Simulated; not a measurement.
## Run report: Al, geometry relaxation

System: Al (Cmmm, 1 atom in the cell).
Method: DFT PBE, scalar-relativistic, plane waves, PAW, no spin polarisation.

The structure was made by a generator, so it may or may not be a known phase. Figures and captions count atoms from 1; the log counts them from 0 in places.

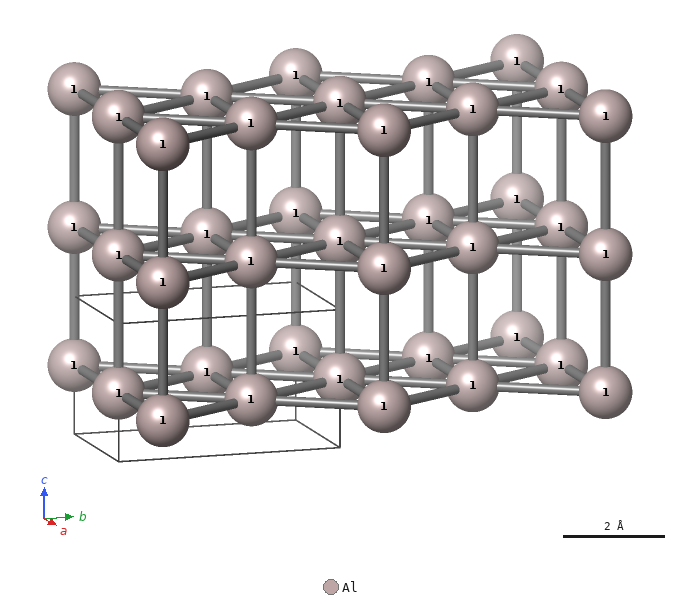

Fig. 1: The structure as given in the input (ball-and-stick view of the cell 2 times as large as that of the calculation, set on its symmetry axes, repeated 2 × 2 × 3, seen slightly off an axis; atoms are numbered from 1 in the order of the input). Near neighbours in the crystal (not all of them lie inside the picture): Al has 8 Al at 2.73 to 2.90 Å.

## Input file
```yaml
crystal:
  lattice:
    - [1.4484179869, -2.3137483138, 0.0]
    - [1.4484179869, 2.3137483138, 0.0]
    - [0.0, 0.0, 2.8051472149]
  atoms:
    - { symbol: Al, position: [0.0, 0.0, 0.5] }
basis:
  ecutwfc: 420
kpoints:
  mp_grid: { grid: [22, 22, 20] }
hamiltonian:
  xc: pbe
scf:
  occupations: { method: gaussian, width: 0.1 }
output:
  forces: true
  stress: true
  eigenvalues: true
  write_density: true
  write_potential: true
  elf: true
  volumetric_format: npy
relax:
  adjacent_minimum: "off"
  f_tol: 0.01
  max_steps: 80
  cell: { stress_tol: 0.05 }
```

Machine: 1 thread of Arm Neoverse V1, 24 GiB of memory available, shared host.

Command:
```bash
dft run input.yaml --threads 1 --pin off --max-ram 2560MiB --backend cpu --events-out ev --progress --plain --runs-dir out
```

## Output
```
Engine: dft, aarch64-unknown-linux-gnu
Pseudopotentials: kind: paw
Pseudopotential: Al, paw, valence charge 3, recommended cutoff 420 eV (normal), Al.paw
Functional definition: PBE
  parameter kappa = 0.804
  parameter beta = 0.06672455060314922
  exchange = pbe_x(kappa = kappa, mu = beta*pi^2/3)
  correlation = pbe_c(beta = beta)
Crystal: 1 atoms, lattice volume = 18.802 Å³
Basis set: ecut = 420 eV, 387 PW (Γ), exchange–correlation on 40×40×40 points (8 copies of the dense FFT grid, shifted against one another)
Bands: 6, of which v1, the nominal top of the filled ones, is band 2 counted from 1 (1 counted from 0)
Symmetry: 8 space group operations
Space group: Cmmm (ITA 65), of the structure as read, at distance tolerance 2.7e-5 Å
k-points: 1463 of 9680
Non-local potential: Al, projectors of the file, l = 0: 2, l = 1: 2, l = 2: 1
PAW form: soft (Blöchl's): semilocal exchange-correlation on the pseudo side does not see the compensation charge
PAW one-centre angular grid: Al, 110 points (default); XC on 64 Gauss nodes
Initial density: superposition of atomic densities (neutral atoms: chi_scale 0, normalization atom), corrected by the library's trained network
Initial wavefunctions: pseudopotential atomic-orbital guess
Functional: x = pbe(κ = 0.804, μ = 0.2195149727645171), c = pbe(β = 0.06672455060314922)
SCF iter   1: F=—  HF=-537.274625 eV  |F-HF|=—  |Δ(HF+E_count)|=         —  Δρ=1.65e-3  dr2=5.64e-4  ethr=1.77e-3  ⟨swp⟩=4.6  Hψ=75974  notcnv=0
preconditioner: auto → none  [metal: Δε(μ)=0.006 eV  Ē_g=12.261 eV  σ=0.100 eV  W_gap=0.04  n_scr=0 (ndim 8)  ℏωp=14.8 eV  f_vac=0.000  D(μ)=0.48/eV (n_scr^D=0)]
SCF iter   2: F=—  HF=-537.274586 eV  |F-HF|=—  |Δ(HF+E_count)|=   3.95e-5  Δρ=8.30e-4  dr2=1.39e-4  ethr=1.88e-5  ⟨swp⟩=1.0  Hψ=20503  notcnv=0
SCF iter   3: F=—  HF=-537.274580 eV  |F-HF|=—  |Δ(HF+E_count)|=   6.11e-6  Δρ=6.79e-5  dr2=1.19e-6  ethr=4.65e-6  ⟨swp⟩=1.0  Hψ=8323  notcnv=0
SCF iter   4: F=—  HF=-537.274607 eV  |F-HF|=—  |Δ(HF+E_count)|=   2.78e-5  Δρ=2.27e-5  dr2=1.17e-7  ethr=3.97e-8  ⟨swp⟩=1.3  Hψ=9018  notcnv=0
iter 5 did not close the SCF: its close was put off for the readings that it lacked (scf_convergence_deferred on its scf_iter line)
SCF iter   5: F=-537.274607 eV  HF=-537.274607 eV  |F-HF|=6.12e-9  |Δ(HF+E_count)|=   3.39e-8  Δρ=7.97e-6  dr2=1.57e-8  ethr=3.91e-9  ⟨swp⟩=1.8  Hψ=10241  notcnv=0
SCF iter   6: F=-537.274607 eV  HF=-537.274607 eV  |F-HF|=1.51e-10  |Δ(HF+E_count)|=   4.50e-9  Δρ=1.26e-6  dr2=3.94e-10  ethr=5.25e-10  ⟨swp⟩=5.5  Hψ=35743  notcnv=0
SCF 1 converged in 6 iterations: F = -537.274607 eV  dr2 = 3.94e-10
  greatest PAW one-centre occupation: 0.471 electrons in one spin orbital (limit 2), on the Al atom at site 0 (counted from 0), in its partial waves of l = 0
relax step   1: F+E_penalty+E_count = -537.27460734 eV  Δ(F+E_penalty+E_count) = +0.000e0 eV  max|allowed force component| = 0.000e0 eV/Å  Δτ_max = 0.0000 Å  P = +0.214 GPa  Ω = 18.802 Å³  (6 SCF iters, dr2 threshold 1.00e-7 eV, accepted)
Crystal: 1 atoms, lattice volume = 18.776 Å³
Basis set: ecut = 420 eV, 383 PW (Γ), exchange–correlation on 40×40×40 points (8 copies of the dense FFT grid, shifted against one another)
Initial density: handed on by an earlier stage of this run
Initial wavefunctions: those handed on with the density
iter 1 solved again at ethr=1.07e-5 eV; its pass at ethr=3.10e-3 eV (dr2=3.20e-4 eV) is discarded
SCF iter   1: F=—  HF=-537.281603 eV  |F-HF|=—  |Δ(HF+E_count)|=         —  Δρ=1.15e-3  dr2=3.16e-4  ethr=1.07e-5  ⟨swp⟩=1.8  Hψ=89974  notcnv=0
preconditioner: auto → none  [metal: Δε(μ)=0.002 eV  Ē_g=12.258 eV  σ=0.100 eV  W_gap=0.01  n_scr=0 (ndim 8)  ℏωp=14.8 eV  f_vac=0.000  D(μ)=0.48/eV (n_scr^D=0)]
SCF iter   2: F=—  HF=-537.281534 eV  |F-HF|=—  |Δ(HF+E_count)|=   6.97e-5  Δρ=4.76e-4  dr2=5.35e-5  ethr=1.05e-5  ⟨swp⟩=1.0  Hψ=8778  notcnv=0
SCF iter   3: F=—  HF=-537.281557 eV  |F-HF|=—  |Δ(HF+E_count)|=   2.36e-5  Δρ=2.47e-5  dr2=7.67e-8  ethr=3.33e-9  ⟨swp⟩=7.5  Hψ=57444  notcnv=0
SCF iter   4: F=-537.281557 eV  HF=-537.281557 eV  |F-HF|=1.22e-9  |Δ(HF+E_count)|=   4.00e-8  Δρ=4.10e-6  dr2=1.97e-9  ethr=2.56e-9  ⟨swp⟩=5.0  Hψ=31043  notcnv=0
SCF 2 converged in 4 iterations: F = -537.281557 eV  dr2 = 1.97e-9
relax step   2: F+E_penalty+E_count = -537.28155716 eV  Δ(F+E_penalty+E_count) = -6.950e-3 eV  max|allowed force component| = 0.000e0 eV/Å  Δτ_max = 0.0000 Å  P = +0.108 GPa  Ω = 18.776 Å³  energy of the carried Pulay correction = +4.299e-6 eV  (4 SCF iters, dr2 threshold 1.00e-7 eV, accepted)
Crystal: 1 atoms, lattice volume = 18.689 Å³
Basis set: ecut = 420 eV, 393 PW (Γ), exchange–correlation on 40×40×40 points (8 copies of the dense FFT grid, shifted against one another)
iter 1 solved again at ethr=2.70e-5 eV; its pass at ethr=3.10e-3 eV (dr2=8.09e-4 eV) is discarded
SCF iter   1: F=—  HF=-537.284050 eV  |F-HF|=—  |Δ(HF+E_count)|=         —  Δρ=1.79e-3  dr2=7.98e-4  ethr=2.70e-5  ⟨swp⟩=1.0  Hψ=90355  notcnv=0
preconditioner: auto → none  [metal: Δε(μ)=0.011 eV  Ē_g=12.282 eV  σ=0.100 eV  W_gap=0.06  n_scr=0 (ndim 8)  ℏωp=14.9 eV  f_vac=0.000  D(μ)=0.47/eV (n_scr^D=0)]
SCF iter   2: F=—  HF=-537.283846 eV  |F-HF|=—  |Δ(HF+E_count)|=   2.04e-4  Δρ=6.98e-4  dr2=1.19e-4  ethr=2.66e-5  ⟨swp⟩=1.0  Hψ=8778  notcnv=0
SCF iter   3: F=—  HF=-537.283813 eV  |F-HF|=—  |Δ(HF+E_count)|=   3.25e-5  Δρ=3.48e-5  dr2=1.88e-7  ethr=3.96e-6  ⟨swp⟩=1.1  Hψ=8865  notcnv=0
SCF iter   4: F=—  HF=-537.283849 eV  |F-HF|=—  |Δ(HF+E_count)|=   3.54e-5  Δρ=8.31e-6  dr2=8.24e-9  ethr=3.33e-9  ⟨swp⟩=8.0  Hψ=51684  notcnv=0
SCF iter   5: F=-537.283849 eV  HF=-537.283849 eV  |F-HF|=5.32e-11  |Δ(HF+E_count)|=   4.03e-9  Δρ=9.53e-7  dr2=1.90e-10  ethr=2.75e-10  ⟨swp⟩=4.2  Hψ=30017  notcnv=0
SCF 3 converged in 5 iterations: F = -537.283849 eV  dr2 = 1.90e-10
  greatest PAW one-centre occupation: 0.472 electrons in one spin orbital (limit 2), on the Al atom at site 0 (counted from 0), in its partial waves of l = 0
relax step   3: F+E_penalty+E_count = -537.28384876 eV  Δ(F+E_penalty+E_count) = -2.292e-3 eV  max|allowed force component| = 0.000e0 eV/Å  Δτ_max = 0.0000 Å  P = +0.269 GPa  Ω = 18.689 Å³  energy of the carried Pulay correction = +2.547e-5 eV  (5 SCF iters, dr2 threshold 1.00e-7 eV, accepted)
Crystal: 1 atoms, lattice volume = 18.861 Å³
iter 1 solved again at ethr=7.50e-6 eV; its pass at ethr=3.10e-3 eV (dr2=2.25e-4 eV) is discarded
SCF iter   1: F=—  HF=-537.284145 eV  |F-HF|=—  |Δ(HF+E_count)|=         —  Δρ=8.69e-4  dr2=2.21e-4  ethr=7.50e-6  ⟨swp⟩=1.1  Hψ=84960  notcnv=0
preconditioner: auto → none  [metal: Δε(μ)=0.007 eV  Ē_g=12.223 eV  σ=0.100 eV  W_gap=0.04  n_scr=0 (ndim 8)  ℏωp=14.8 eV  f_vac=0.000  D(μ)=0.43/eV (n_scr^D=0)]
SCF iter   2: F=—  HF=-537.284073 eV  |F-HF|=—  |Δ(HF+E_count)|=   7.22e-5  Δρ=2.82e-4  dr2=2.23e-5  ethr=7.37e-6  ⟨swp⟩=1.0  Hψ=8778  notcnv=0
SCF iter   3: F=—  HF=-537.284104 eV  |F-HF|=—  |Δ(HF+E_count)|=   3.10e-5  Δρ=1.52e-5  dr2=3.62e-8  ethr=3.33e-9  ⟨swp⟩=6.7  Hψ=56513  notcnv=0
SCF iter   4: F=-537.284104 eV  HF=-537.284104 eV  |F-HF|=7.39e-10  |Δ(HF+E_count)|=   1.60e-8  Δρ=3.00e-6  dr2=2.19e-9  ethr=1.21e-9  ⟨swp⟩=4.1  Hψ=31086  notcnv=0
SCF 4 converged in 4 iterations: F = -537.284104 eV  dr2 = 2.19e-9
  greatest PAW one-centre occupation: 0.470 electrons in one spin orbital (limit 2), on the Al atom at site 0 (counted from 0), in its partial waves of l = 0
relax step   4: F+E_penalty+E_count = -537.28410397 eV  Δ(F+E_penalty+E_count) = -2.552e-4 eV  max|allowed force component| = 0.000e0 eV/Å  Δτ_max = 0.0000 Å  P = -0.287 GPa  Ω = 18.861 Å³  energy of the carried Pulay correction = -3.302e-5 eV  (4 SCF iters, dr2 threshold 1.00e-7 eV, accepted)
Crystal: 1 atoms, lattice volume = 18.760 Å³
iter 1 solved again at ethr=3.06e-7 eV; its pass at ethr=3.10e-3 eV (dr2=9.17e-6 eV) is discarded
SCF iter   1: F=—  HF=-537.284239 eV  |F-HF|=—  |Δ(HF+E_count)|=         —  Δρ=1.89e-4  dr2=9.19e-6  ethr=3.06e-7  ⟨swp⟩=2.5  Hψ=84152  notcnv=0
preconditioner: auto → none  [metal: Δε(μ)=0.008 eV  Ē_g=12.262 eV  σ=0.100 eV  W_gap=0.04  n_scr=0 (ndim 8)  ℏωp=14.8 eV  f_vac=0.000  D(μ)=0.43/eV (n_scr^D=0)]
SCF iter   2: F=—  HF=-537.284274 eV  |F-HF|=—  |Δ(HF+E_count)|=   3.45e-5  Δρ=7.36e-5  dr2=1.27e-6  ethr=3.06e-7  ⟨swp⟩=1.0  Hψ=8778  notcnv=0
SCF iter   3: F=-537.284273 eV  HF=-537.284273 eV  |F-HF|=4.83e-9  |Δ(HF+E_count)|=   7.48e-7  Δρ=5.83e-6  dr2=5.22e-9  ethr=3.33e-9  ⟨swp⟩=5.4  Hψ=32713  notcnv=0
SCF 5 converged in 3 iterations: F = -537.284273 eV  dr2 = 5.22e-9
relax step   5: F+E_penalty+E_count = -537.28427277 eV  Δ(F+E_penalty+E_count) = -1.688e-4 eV  max|allowed force component| = 0.000e0 eV/Å  Δτ_max = 0.0000 Å  P = +0.050 GPa  Ω = 18.760 Å³  energy of the carried Pulay correction = +2.392e-6 eV  (3 SCF iters, dr2 threshold 1.00e-7 eV, accepted)
Crystal: 1 atoms, lattice volume = 18.774 Å³
iter 1 solved again at ethr=4.85e-9 eV; its pass at ethr=3.10e-3 eV (dr2=1.46e-7 eV) is discarded
SCF iter   1: F=—  HF=-537.284232 eV  |F-HF|=—  |Δ(HF+E_count)|=         —  Δρ=2.44e-5  dr2=1.47e-7  ethr=4.85e-9  ⟨swp⟩=2.6  Hψ=83989  notcnv=0
preconditioner: auto → none  [metal: Δε(μ)=0.003 eV  Ē_g=12.255 eV  σ=0.100 eV  W_gap=0.02  n_scr=0 (ndim 8)  ℏωp=14.8 eV  f_vac=0.000  D(μ)=0.43/eV (n_scr^D=0)]
SCF iter   2: F=—  HF=-537.284271 eV  |F-HF|=—  |Δ(HF+E_count)|=   3.82e-5  Δρ=1.03e-5  dr2=2.58e-8  ethr=4.85e-9  ⟨swp⟩=2.0  Hψ=10883  notcnv=0
SCF iter   3: F=-537.284271 eV  HF=-537.284271 eV  |F-HF|=1.62e-10  |Δ(HF+E_count)|=   1.18e-8  Δρ=1.23e-6  dr2=3.89e-10  ethr=3.74e-10  ⟨swp⟩=5.8  Hψ=24233  notcnv=0
SCF 6 converged in 3 iterations: F = -537.284271 eV  dr2 = 3.89e-10
relax step   6: F+E_penalty+E_count = -537.28427060 eV  Δ(F+E_penalty+E_count) = +2.169e-6 eV  max|allowed force component| = 0.000e0 eV/Å  Δτ_max = 0.0000 Å  P = +0.002 GPa  Ω = 18.774 Å³  energy of the carried Pulay correction = -2.393e-6 eV  (3 SCF iters, dr2 threshold 1.12e-8 eV, accepted)
Initial wavefunctions: pseudopotential atomic-orbital guess (no wavefunctions were taken with the density)
iter 1 solved again at ethr=4.11e-8 eV; its pass at ethr=3.10e-3 eV (dr2=1.23e-6 eV) is discarded
SCF iter   1: F=—  HF=-537.284373 eV  |F-HF|=—  |Δ(HF+E_count)|=         —  Δρ=4.94e-5  dr2=4.26e-8  ethr=4.11e-8  ⟨swp⟩=2.5  Hψ=101424  notcnv=0
SCF iter   2: F=—  HF=-537.284411 eV  |F-HF|=—  |Δ(HF+E_count)|=   3.87e-5  Δρ=2.51e-5  dr2=1.04e-8  ethr=1.42e-9  ⟨swp⟩=2.0  Hψ=11030  notcnv=0
SCF iter   3: F=—  HF=-537.284411 eV  |F-HF|=—  |Δ(HF+E_count)|=   1.50e-7  Δρ=2.33e-6  dr2=3.84e-10  ethr=3.47e-10  ⟨swp⟩=2.1  Hψ=11020  notcnv=0
SCF iter   4: F=—  HF=-537.284411 eV  |F-HF|=—  |Δ(HF+E_count)|=  9.36e-10  Δρ=3.88e-7  dr2=2.93e-11  ethr=1.28e-11  ⟨swp⟩=2.0  Hψ=10901  notcnv=0
SCF iter   5: F=-537.284411 eV  HF=-537.284411 eV  |F-HF|=2.27e-13  |Δ(HF+E_count)|=  1.59e-12  Δρ=2.06e-8  dr2=7.84e-14  ethr=1.00e-12  ⟨swp⟩=4.2  Hψ=20925  notcnv=0
SCF 7 converged in 5 iterations: F = -537.284411 eV  dr2 = 7.84e-14
relax step   7: F+E_penalty+E_count = -537.28441146 eV  Δ(F+E_penalty+E_count) = -1.409e-4 eV  max|allowed force component| = 0.000e0 eV/Å  Δτ_max = 0.0000 Å  P = +0.010 GPa  Ω = 18.774 Å³  stress off target by 4.37e-2 GPa  SCF on the basis re-selected at this cell (its energy is not comparable with the rows above)  (5 SCF iters)
```

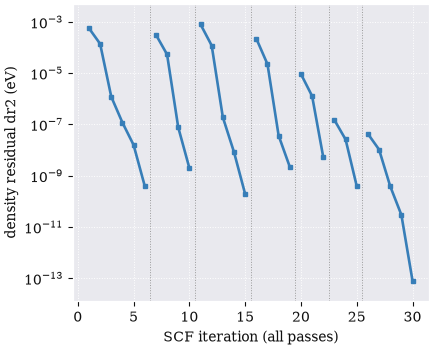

Fig. 2: Convergence of the self-consistent field: density residual dr2 against the SCF iteration. The dotted lines part the SCF passes of the relaxation: geometry steps, rejected trials and re-solves on a re-selected basis. The 7 passes take 3 to 6 iterations each, 30 in all.

```
basis re-selected at this cell: Δ(F+E_penalty+E_count) = -1.409e-4 eV, ΔP = +0.008 GPa vs the last step (what re-selecting the basis moved, of the pressure what is left beyond the Pulay correction that the steps carried, after the strain that the cell walked since its last selection, with what the two solves' SCF thresholds leave and, on support functions, any second-order correction that the steps lacked; it is no measure of the basis error at this ecutwfc). This SCF's stress stands 4.37e-2 GPa from its target on what of the cell is left free (relax.cell.stress_tol is 5.00e-2 GPa) and its largest allowed force component is 0.00e0 eV/Å (relax.f_tol is 1.00e-2 eV/Å): within both
SCF converged after 5 iterations
Free energy (F): -537.284411 eV
Harris-Foulkes:  -537.284411 eV  (|F-HF|=2.27e-13)
Internal energy: -537.282245 eV  (E = F + TS)
E sigma→0 (E₀):  -537.283328 eV
Entropy (-TS):   -0.002166 eV (-2.166 meV/atom)
Fermi energy:    6.417411 eV
--- Per-component energies (eV) ---
  E_band       = 7.321652
  E_kinetic    = 21.506204
  E_local      = 6.192210  (includes V_loc(G=0)·N_el)
  E_nonlocal   = 10.707127
  E_hartree    = 0.346221
  E_xc         = -39.087507
  E_vxc        = -28.086690  (∫ρ·V_xc dr)
  E_paw        = -467.359168  (= ΣΔE_a)
  E_vpaw       = -3.689639  (= ΣTr[D̂ρ^β])
  E_aug_tail   = -0.000002  (compensation charges beyond the density's cutoff)
  E_ewald      = -69.587330
  E_smearing   = -0.002166  (= −TS)
  E_closure    = -0.000000  (closes the sum)
  Σ components = -537.284411   (vs F -537.284411, Δ=0.00e0)
--- Forces (eV/Å), atoms counted from 1 ---
  atom   1  Al     0.00000000     0.00000000     0.00000000
  max |Σ_I F_I| component: 7.70e-34 eV/Å
--- Stress (GPa, compression-positive) ---
       -0.017711      -0.000000       0.000000
       -0.000000       0.043681       0.000000
        0.000000       0.000000       0.005167
  P = ⅓ Tr σ = 0.0104 GPa (0.104 kbar)
--- Band table (eV; the first three rows and the last of 1463) ---
  k-point 0: bands = ["-3.6942", "13.7206", "13.8946", "19.2700", "19.3035", "19.4554"]
  k-point 1: bands = ["-3.6482", "12.2545", "15.3874", "19.3058", "19.3394", "19.4904"]
  k-point 2: bands = ["-3.5104", "10.7476", "16.9694", "19.4124", "19.4460", "19.5956"]
  k-point 1462: bands = ["5.5688", "6.9971", "7.0869", "8.7817", "17.0764", "19.2542"]
--- Relaxed structure (6 steps of the walk, 6 accepted, 1 SCFs on fresh bases) ---
  F+E_penalty+E_count = -537.28441146 eV   max|allowed force component| = 0.000e0 eV/Å   (the final SCF, on the basis selected at the relaxed cell)
  cell:  # Å, volume = 18.7739 Å³
    - [1.3909954398898525, -2.406631719032637, 0.0]
    - [1.3909954398898525, 2.406631719032637, 0.0]
    - [0.0, 0.0, 2.804072448452861]
  atoms:
    - { symbol: Al, position: [0.0, 0.0, 0.5] }
```

## Trajectory as extended XYZ (Å, eV, eV/Å), 7 frames, from step=1 to step=7
```
1
Lattice="1.4484 -2.3137 0.0000 1.4484 2.3137 0.0000 0.0000 0.0000 2.8051" Properties=species:S:1:pos:R:3:forces:R:3 step=1 energy=-537.27461 pressure_GPa=0.21
Al    0.0000    0.0000    1.4026    0.0000   0.0000   0.0000
1
Lattice="1.4202 -2.3530 0.0000 1.4202 2.3530 0.0000 0.0000 0.0000 2.8093" Properties=species:S:1:pos:R:3:forces:R:3 step=2 energy=-537.28156 pressure_GPa=0.11
Al    0.0000    0.0000    1.4047    0.0000   0.0000   0.0000
1
Lattice="1.3926 -2.4100 0.0000 1.3926 2.4100 0.0000 0.0000 0.0000 2.7842" Properties=species:S:1:pos:R:3:forces:R:3 step=3 energy=-537.28385 pressure_GPa=0.27
Al    0.0000    0.0000    1.3921    0.0000   0.0000   0.0000
1
Lattice="1.3895 -2.4123 0.0000 1.3895 2.4123 0.0000 0.0000 0.0000 2.8135" Properties=species:S:1:pos:R:3:forces:R:3 step=4 energy=-537.28410 pressure_GPa=-0.29
Al    0.0000    0.0000    1.4067    0.0000   0.0000   0.0000
1
Lattice="1.3903 -2.4065 0.0000 1.3903 2.4065 0.0000 0.0000 0.0000 2.8035" Properties=species:S:1:pos:R:3:forces:R:3 step=5 energy=-537.28427 pressure_GPa=0.05
Al    0.0000    0.0000    1.4017    0.0000   0.0000   0.0000
1
Lattice="1.3910 -2.4066 0.0000 1.3910 2.4066 0.0000 0.0000 0.0000 2.8041" Properties=species:S:1:pos:R:3:forces:R:3 step=6 energy=-537.28427 pressure_GPa=0.00
Al    0.0000    0.0000    1.4020    0.0000   0.0000   0.0000
1
Lattice="1.3910 -2.4066 0.0000 1.3910 2.4066 0.0000 0.0000 0.0000 2.8041" Properties=species:S:1:pos:R:3:forces:R:3 step=7 energy=-537.28441 pressure_GPa=0.01
Al    0.0000    0.0000    1.4020    0.0000   0.0000   0.0000
```

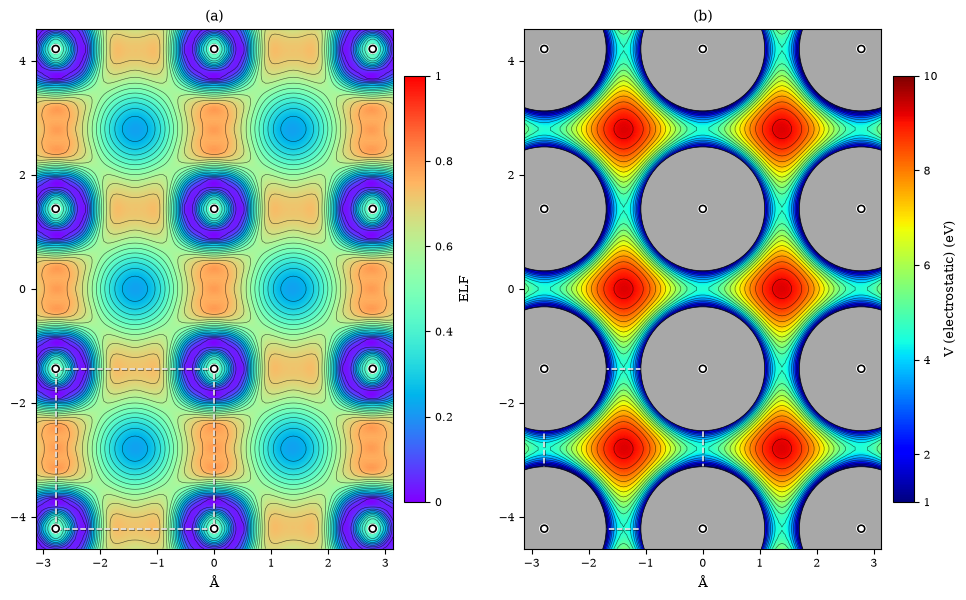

Fig. 3: (a) electron localisation function; (b) electrostatic potential (local pseudopotential plus Hartree) felt by an electron on the (100) plane of the conventional cell. Circles mark the nuclei in the plane (Al). Grey discs, where drawn, cover atomic cores. Atoms in the plane: Al. Al–Al (2.80 Å): the ELF is about 0.80 at the midpoint (no shared electron pair). Outside the cores the potential energy rises away from the atoms and is highest about 2.0 Å from the nearest atoms; outside the discs it spans about 8 eV, and its zero is arbitrary. Core electrons are frozen (PAW), so the fields are smoothed inside the atomic spheres.

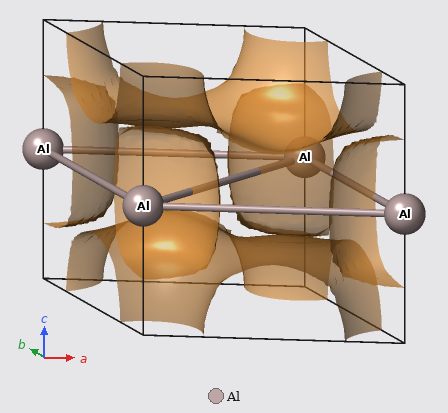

Fig. 4: Isosurface of the ELF at 0.55 (orange), seen slightly off an axis. Core shells and regions of very low density are left out. Sticks mark near contacts. The outline is the cell set on symmetry axes. The ELF exceeds this value in one network that runs through the whole crystal, counted in one cell of 1 atoms. Along the contacts the grid gives the following. Al–Al (2.78 Å): the ELF peaks at about 0.75 between the atoms (a shared electron pair).

## Summary

- outcome: converged
- space group (tolerance 0.01 Å): Cmmm (65) → P6/mmm (191)
- electrons treated: 3
- free energy: −537.2844 eV
- Fermi energy: 6.417 eV
- gap on the k-point mesh: none (metallic)
- pressure: 0.01 GPa
- final volume: 18.77 Å³
- largest force (length of the vector) at the end: under 0.001 eV/Å
- final cell: a = 2.780 Å, b = 2.780 Å, c = 2.804 Å, α = 90.00°, β = 90.00°, γ = 119.95°
- wall time: 98 s
- peak memory: 0.53 GiB
